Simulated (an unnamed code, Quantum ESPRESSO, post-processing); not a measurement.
# Gate doping of F-SiC-H chair, 1 layer, part 5 of 7

Aim: where the induced charge goes and how the bands change when F-SiC-H chair, 1 layer is doped by a gate.

Quantum ESPRESSO 7.5; plane-wave DFT, PBE, GBRV ultrasoft pseudopotentials; geometry by the unnamed code with PAW datasets.

So far. Step 7 (SCF with pw.x: charge -0.0165 e against a gate): The run needed 13 iterations to bring the estimated error under 1e-07 Ry. Step 8 (Valence density): The density integrates to 16.016 electrons, as the 16.02 of the input ask.

### Step 11. Ground state: charge -0.0495 e against a gate

g2.in reads:

```
&control
  prefix = 'g2'
  outdir = './out'
  pseudo_dir = './pseudo'
  calculation = 'scf'
  tprnfor = .true.
  tefield = .true.
  dipfield = .true.
  gate = .true.
/
&system
  ibrav = 0
  nat = 4
  ntyp = 4
  ecutwfc = 40
  ecutrho = 200
  occupations = 'smearing'
  smearing = 'fd'
  degauss = 0.004
  edir = 3
  emaxpos = 0.216586
  eopreg = 0.01
  eamp = 0.0
  zgate = 0.228586
  block = .true.
  block_1 = 0.149764
  block_2 = 0.307409
  block_height = 2.0
  tot_charge = -0.0495
  nbnd = 14
/
&electrons
  conv_thr = 1e-07
  mixing_beta = 0.4
  electron_maxstep = 120
  mixing_mode = 'local-TF'
  startingpot = 'file'
/
ATOMIC_SPECIES
  H   1.0080  h_pbe_v1.4.uspp.F.UPF
  C   12.0110  c_pbe_v1.2.uspp.F.UPF
  Si  28.0850  si_pbe_v1.uspp.F.UPF
  F   18.9984  f_pbe_v1.4.uspp.F.UPF
CELL_PARAMETERS angstrom
  3.12767242809598 0.00000000000000 0.00000000000000
  -1.56383621404799 2.70864377744728 0.00000000000000
  0.00000000000000 0.00000000000000 25.37333333330000
ATOMIC_POSITIONS crystal
  H   0.666666666667 0.333333333333 0.434481454119
  C   0.666666666667 0.333333333333 0.478119888269
  Si  0.333333333333 0.666666666667 0.500195505871
  F   0.333333333333 0.666666666667 0.563162163740
K_POINTS automatic
  12 12 1 0 0 0
```

Launch:

```
> cp -r out/g1.save out/g2.save
> OMP_NUM_THREADS=1 mpirun -n 2 pw.x -nk 2 -in g2.in > g2.out
```

Output:

```text
[banner, memory and clock lines left out]
Program PWSCF v.7.5 starts
[...]
Message from routine setup:
[...]
number of electrons       =        16.05
     number of Kohn-Sham states=           14
     kinetic-energy cutoff     =      40.0000  Ry
     charge density cutoff     =     200.0000  Ry
[...]
number of k points=    19  Fermi-Dirac smearing, width (Ry)=  0.0040
[...]
Dense  grid:    69161 G-vectors     FFT dimensions: (  27,  27, 216)
[...]
The initial density is read from file :
[...]
negative rho (up, down):  7.015E-04 0.000E+00
[...]
Starting wfcs are   13 randomized atomic wfcs +    1 random wfcs
[...]
negative rho (up, down):  2.062E-03 0.000E+00
[...]
estimated scf accuracy    <       0.02724617 Ry
[...]
negative rho (up, down):  7.131E-03 0.000E+00
[...]
estimated scf accuracy    <       0.01647359 Ry
[...]
negative rho (up, down):  9.709E-03 0.000E+00
[...]
estimated scf accuracy    <       0.00293253 Ry
[...]
negative rho (up, down):  8.419E-03 0.000E+00
[...]
estimated scf accuracy    <       0.00066873 Ry
[...]
negative rho (up, down):  7.785E-03 0.000E+00
[...]
estimated scf accuracy    <       0.00030954 Ry
[...]
negative rho (up, down):  5.170E-03 0.000E+00
[...]
estimated scf accuracy    <       0.00024565 Ry
[...]
negative rho (up, down):  3.279E-03 0.000E+00
[...]
estimated scf accuracy    <       0.00016059 Ry
[...]
negative rho (up, down):  2.652E-03 0.000E+00
[...]
estimated scf accuracy    <       0.00009698 Ry
[...]
negative rho (up, down):  1.949E-03 0.000E+00
[...]
estimated scf accuracy    <       0.00002886 Ry
[...]
negative rho (up, down):  1.724E-03 0.000E+00
[...]
estimated scf accuracy    <       0.00001324 Ry
[...]
negative rho (up, down):  9.066E-04 0.000E+00
[...]
estimated scf accuracy    <       0.00000533 Ry
[...]
negative rho (up, down):  8.149E-04 0.000E+00
[...]
estimated scf accuracy    <       0.00000069 Ry
[...]
negative rho (up, down):  7.167E-04 0.000E+00
[...]
Total length         47.4692 bohr
[...]
estimated scf accuracy    <       0.00000026 Ry
[...]
negative rho (up, down):  6.803E-04 0.000E+00
[...]
Computed dipole along edir(3) :
[...]
Dipole               -0.7358 Ry au,         -1.8703 Debye
        Dipole field         -0.0064 Ry au,
        Potential amp.        0.6052 Ry
        Total length         47.4692 bohr
[...]
the Fermi energy is    -1.9675 ev
!    total energy              =     -73.64934451 Ry
     estimated scf accuracy    <       0.00000009 Ry
     smearing contrib. (-TS)   =      -0.00026028 Ry
     internal energy E=F+TS    =     -73.64908423 Ry
[...]
one-electron contribution =    -629.37447324 Ry
     hartree contribution      =     318.99834298 Ry
     xc contribution           =     -18.16086022 Ry
     ewald contribution        =     258.09135695 Ry
     electric field correction =       0.00469065 Ry
     gate field correction     =      -3.20814134 Ry
     convergence has been achieved in  14 iterations
     negative rho (up, down):  6.803E-04 0.000E+00
[...]
Total force =     0.012965     Total SCF correction =     0.000877
[...]
```

Hardware: 2 MPI ranks of Arm Neoverse V2, shared host.

This step gave:

| Property | Result |
| --- | --- |
| Fermi energy | -1.968 eV |

### Step 12. Density by pp.x

g2.rho.in reads:

```
&inputpp
  prefix = 'g2'
  outdir = './out'
  filplot = 'g2.rho.dat'
  plot_num = 0
/
```

Launch:

```
> OMP_NUM_THREADS=1 mpirun -n 2 pp.x -in g2.rho.in > g2.rho.out
```

Read from the output:

* electrons by integration: 16.05 e

### Step 13. Potential by pp.x

The vacuum level is read from the electrostatic potential (plot_num = 11), averaged over planes.

g2.pot.in reads:

```
&inputpp
  prefix = 'g2'
  outdir = './out'
  filplot = 'g2.pot.dat'
  plot_num = 11
/
```

Launch:

```
> OMP_NUM_THREADS=1 mpirun -n 2 pp.x -in g2.pot.in > g2.pot.out
```

Hardware: 2 MPI ranks.

### Step 14. Band structure: charge -0.0495 e against a gate

g2.bands.in reads:

```
&control
  prefix = 'g2.bands'
  outdir = './out'
  pseudo_dir = './pseudo'
  calculation = 'bands'
  tefield = .true.
  dipfield = .true.
  gate = .true.
/
&system
  ibrav = 0
  nat = 4
  ntyp = 4
  ecutwfc = 40
  ecutrho = 200
  occupations = 'smearing'
  smearing = 'fd'
  degauss = 0.004
  edir = 3
  emaxpos = 0.216586
  eopreg = 0.01
  eamp = 0.0
  zgate = 0.228586
  block = .true.
  block_1 = 0.149764
  block_2 = 0.307409
  block_height = 2.0
  tot_charge = -0.0495
  nbnd = 14
/
&electrons
  conv_thr = 1e-07
  mixing_beta = 0.4
  electron_maxstep = 120
  mixing_mode = 'local-TF'
/
ATOMIC_SPECIES
  H   1.0080  h_pbe_v1.4.uspp.F.UPF
  C   12.0110  c_pbe_v1.2.uspp.F.UPF
  Si  28.0850  si_pbe_v1.uspp.F.UPF
  F   18.9984  f_pbe_v1.4.uspp.F.UPF
CELL_PARAMETERS angstrom
  3.12767242809598 0.00000000000000 0.00000000000000
  -1.56383621404799 2.70864377744728 0.00000000000000
  0.00000000000000 0.00000000000000 25.37333333330000
ATOMIC_POSITIONS crystal
  H   0.666666666667 0.333333333333 0.434481454119
  C   0.666666666667 0.333333333333 0.478119888269
  Si  0.333333333333 0.666666666667 0.500195505871
  F   0.333333333333 0.666666666667 0.563162163740
K_POINTS crystal_b
4
  0.0000000000 0.0000000000 0.0000000000 14
  0.5000000000 0.0000000000 0.0000000000 14
  0.3333333333 0.3333333333 0.0000000000 14
  0.0000000000 0.0000000000 0.0000000000 1
```

Launch:

```
> cp -r out/g2.save out/g2.bands.save
> cp out/g2.xml out/g2.bands.xml
> OMP_NUM_THREADS=1 mpirun -n 2 pw.x -nk 2 -in g2.bands.in > g2.bands.out
```

Output:

```text
[banner, memory and clock lines left out]
Program PWSCF v.7.5 starts
[citation notice left out]

[...]
Message from routine setup:
[...]
bravais-lattice index     =            0
     lattice parameter (alat)  =       5.9104  a.u.
     unit-cell volume          =    1450.5987 (a.u.)^3
     number of atoms/cell      =            4
     number of atomic types    =            4
     number of electrons       =        16.05
     number of Kohn-Sham states=           14
     kinetic-energy cutoff     =      40.0000  Ry
     charge density cutoff     =     200.0000  Ry
     Exchange-correlation=  SLA  PW   PBX  PBC
                           (   1   4   3   4   0   0   0)

[...]
PseudoPot. # 1 for H  read from file:
     ./pseudo/h_pbe_v1.4.uspp.F.UPF
     Pseudo is Ultrasoft, Zval =  1.0
     Generated by new atomic code, or converted to UPF format
     Using radial grid of  615 points,  2 beta functions with:
                l(1) =   0
                l(2) =   0
     Q(r) pseudized with  8 coefficients,  rinner =    0.700

     PseudoPot. # 2 for C  read from file:
     ./pseudo/c_pbe_v1.2.uspp.F.UPF
     Pseudo is Ultrasoft + core correction, Zval =  4.0
     Generated by new atomic code, or converted to UPF format
     Using radial grid of  721 points,  4 beta functions with:
                l(1) =   0
                l(2) =   0
                l(3) =   1
                l(4) =   1
     Q(r) pseudized with  8 coefficients,  rinner =    1.100   1.100   1.100

     PseudoPot. # 3 for Si read from file:
     ./pseudo/si_pbe_v1.uspp.F.UPF
     Pseudo is Ultrasoft + core correction, Zval =  4.0
     Generated by new atomic code, or converted to UPF format
     Using radial grid of  899 points,  6 beta functions with:
                l(1) =   0
                l(2) =   0
                l(3) =   1
                l(4) =   1
                l(5) =   2
                l(6) =   2
     Q(r) pseudized with  8 coefficients,  rinner =    0.900   0.900   0.900
                                                       0.900   0.900

     PseudoPot. # 4 for F  read from file:
     ./pseudo/f_pbe_v1.4.uspp.F.UPF
     Pseudo is Ultrasoft, Zval =  7.0
     Generated by new atomic code, or converted to UPF format
     Using radial grid of  799 points,  4 beta functions with:
                l(1) =   0
                l(2) =   0
                l(3) =   1
                l(4) =   1
     Q(r) pseudized with  8 coefficients,  rinner =    0.950   0.950   0.950

     atomic species   valence    mass     pseudopotential
     H                 1.00     1.00800     H ( 1.00)
     C                 4.00    12.01100     C ( 1.00)
     Si                4.00    28.08500     Si( 1.00)
     F                 7.00    18.99840     F ( 1.00)

      6 Sym. Ops. (no inversion) found

                                    s                        frac. trans.

      isym =  1     identity

 cryst.   s( 1) = (     1          0          0      )
                  (     0          1          0      )
                  (     0          0          1      )

 cart.    s( 1) = (  1.0000000 -0.0000000  0.0000000 )
                  (  0.0000000  1.0000000  0.0000000 )
                  (  0.0000000  0.0000000  1.0000000 )

      isym =  2     120 deg rotation - cryst. axis [0,0,1]

 cryst.   s( 2) = (     0          1          0      )
                  (    -1         -1          0      )
                  (     0          0          1      )

 cart.    s( 2) = ( -0.5000000 -0.8660254  0.0000000 )
                  (  0.8660254 -0.5000000  0.0000000 )
                  (  0.0000000  0.0000000  1.0000000 )

      isym =  3     120 deg rotation - cryst. axis [0,0,-1]

 cryst.   s( 3) = (    -1         -1          0      )
                  (     1          0          0      )
                  (     0          0          1      )

 cart.    s( 3) = ( -0.5000000  0.8660254  0.0000000 )
                  ( -0.8660254 -0.5000000  0.0000000 )
                  (  0.0000000  0.0000000  1.0000000 )

      isym =  4     inv. 180 deg rotation - cart. axis [1,0,0]

 cryst.   s( 4) = (    -1          0          0      )
                  (     1          1          0      )
                  (     0          0          1      )

 cart.    s( 4) = ( -1.0000000 -0.0000000  0.0000000 )
                  (  0.0000000  1.0000000  0.0000000 )
                  (  0.0000000  0.0000000  1.0000000 )

      isym =  5     inv. 180 deg rotation - cryst. axis [0,1,0]

 cryst.   s( 5) = (     1          1          0      )
                  (     0         -1          0      )
                  (     0          0          1      )

 cart.    s( 5) = (  0.5000000  0.8660254  0.0000000 )
                  (  0.8660254 -0.5000000  0.0000000 )
                  (  0.0000000  0.0000000  1.0000000 )

      isym =  6     inv. 180 deg rotation - cryst. axis [1,1,0]

 cryst.   s( 6) = (     0         -1          0      )
                  (    -1          0          0      )
                  (     0          0          1      )

 cart.    s( 6) = (  0.5000000 -0.8660254  0.0000000 )
                  ( -0.8660254 -0.5000000  0.0000000 )
                  (  0.0000000  0.0000000  1.0000000 )

[...]
number of k points=    43  Fermi-Dirac smearing, width (Ry)=  0.0040
[...]
Dense  grid:    69161 G-vectors     FFT dimensions: (  27,  27, 216)

     Smooth grid:    49471 G-vectors     FFT dimensions: (  24,  24, 200)

     Adding charged plate to compensate the charge of the system - add_gatefield
     see PRB 89, 245406 (2014), works only for 2D systems perpendicular to z
                                i.e. 3rd lattice vector is (0,0,c)

        prefactor of the potential in [Ha a.u.]:    -0.010280
               position of the gate within cell:     0.22859
         ion-gate + gate-gate contribution to the total energy:    -3.208141
                         gate-gate contribution:     0.004067

        Adding potential to prevent charge spilling into region of the gate
        Potential is linearly increased and decreased within the first/last eopreg of block_size
        block_size =  0.15764 in units of unit cell length
        block_height =  2.00000 in Ry

     The potential is recalculated from file :
     ./out/g2.bands.save/charge-density

     negative rho (up, down):  6.803E-04 0.000E+00

     Adding external electric field

     Computed dipole along edir(3) :
        Elec. dipole         -1.3560 Ry au,         -3.4466 Debye
        Ion. dipole          -1.3624 Ry au,         -3.4628 Debye
        Dipole               -0.7358 Ry au,         -1.8703 Debye
        Dipole field         -0.0064 Ry au,

        Potential amp.        0.6052 Ry
        Total length         47.4692 bohr

     Starting wfcs are   13 randomized atomic wfcs +    1 random wfcs

     Band Structure Calculation
     Davidson diagonalization with overlap

     Computing kpt #:     1  of    22 on this pool

     Computing kpt #:     2  of    22 on this pool

     Computing kpt #:     3  of    22 on this pool

     Computing kpt #:     4  of    22 on this pool

     Computing kpt #:     5  of    22 on this pool

     Computing kpt #:     6  of    22 on this pool

     Computing kpt #:     7  of    22 on this pool

     Computing kpt #:     8  of    22 on this pool

     Computing kpt #:     9  of    22 on this pool

     Computing kpt #:    10  of    22 on this pool

     Computing kpt #:    11  of    22 on this pool

     Computing kpt #:    12  of    22 on this pool

     Computing kpt #:    13  of    22 on this pool

     Computing kpt #:    14  of    22 on this pool

     Computing kpt #:    15  of    22 on this pool

     Computing kpt #:    16  of    22 on this pool

     Computing kpt #:    17  of    22 on this pool

     Computing kpt #:    18  of    22 on this pool

     Computing kpt #:    19  of    22 on this pool

     Computing kpt #:    20  of    22 on this pool

     Computing kpt #:    21  of    22 on this pool

     Computing kpt #:    22  of    22 on this pool

     ethr =  6.23E-10,  avg # of iterations = 63.9

     End of band structure calculation

          k = 0.0000 0.0000 0.0000 (  6127 PWs)   bands (ev):

   -28.2736 -18.4210 -11.8654  -9.1515  -8.2139  -8.2139  -5.1907  -5.1907
    -2.0938   0.1610   1.6713   3.1136   3.1466   3.1466

          k = 0.0357 0.0206 0.0000 (  6121 PWs)   bands (ev):

   -28.2713 -18.4029 -11.8569  -9.1587  -8.2231  -8.2192  -5.2948  -5.2143
    -2.0687   0.2287   1.7080   3.0705   3.1691   3.2085

[...]
```

Read from the output:

```
valence top, on the run's zero       : -5.191 eV
conduction bottom, on the run's zero : -2.094 eV
gap by band count                    : 3.097 eV
```

Band numbers count within the set of bands kept for display. Electronic bands along the path, in eV, zero at the Fermi level; # counts the bands kept:

```
point     #2     #3     #4     #5     #6    #7    #8    #9
    Γ  -6.25  -6.25  -3.22  -3.22  -0.13  2.13  3.64  5.08
    M  -7.50  -6.69  -6.07  -4.54   1.17  2.95  4.05  5.66
    K  -7.99  -7.37  -6.23  -5.80   3.46  3.86  4.98  6.05
    Γ  -6.25  -6.25  -3.22  -3.22  -0.13  2.13  3.64  5.08
```

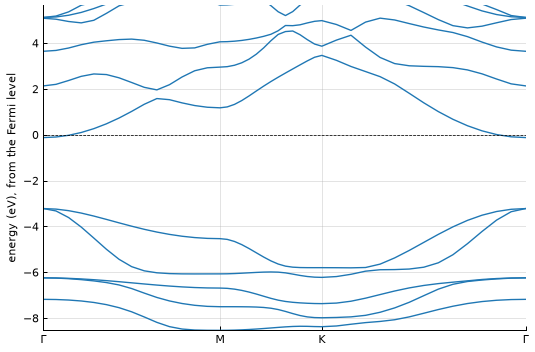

Electronic bands along the path.

An edge by band count lies at the Fermi level or within reach of the smearing, so that band is partly filled.

Along this path the valence top lies at Γ and the conduction bottom at Γ.

### Step 15. Induced charge

The planar mean oscillates, so the rows of the table below give means over windows of 2 Å about each position, cut where the curve ends. Its maxima inside the range that stand out by 2 % of the span (Å: e/Å³): 9.7: 0.00265, 12.0: 3.2e-4, 13.4: 1.3e-4. Its minima: 11.4: -2.1e-4, 12.6: -3.2e-4.

The planar mean by z; means over each step:

```
z (Å)  planar mean (e/Å³)
    4                   0
    6              4.4e-7
    8              7.6e-4
   10             0.00214
   12             -2.7e-5
   14              4.7e-5
   16              2.5e-6
   18              1.1e-7
```

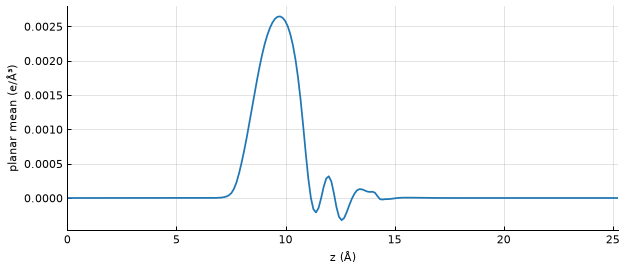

Planar mean against z.

Table of running integral, electrons below z by z:

```csv
z (Å),"running integral, electrons below z (e/Å²)"
6,0
8,1.7e-4
10,0.00419
12,0.00587
14,0.00584
16,0.00584
18,0.00584
20,0.00584
22,0.00584
24,0.00584
```

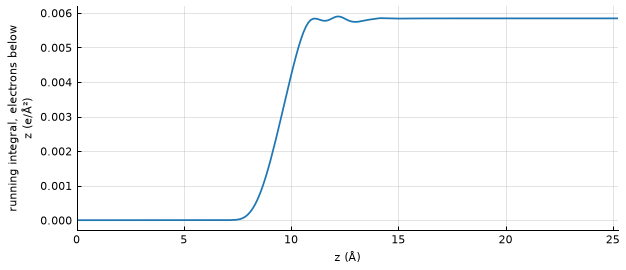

Running integral, electrons below z, plotted against z.

(Continued in part 6 of 7.)

[Logs are printed without paths, hosts, clocks, repeated set-up lines and the standing remarks that a program may print on its own settings, such as how far it seeks lower states.]

[Hosts, paths, dates, database ids (printed as entryN), source tags and the programs' standing remarks are cut or masked in the printed files.]

[Maps of the electrostatic potential energy from the unnamed code leave out the sawtooth potential of an applied field or a dipole correction, so their vacuum need not be flat; planar profiles and work functions include it.]
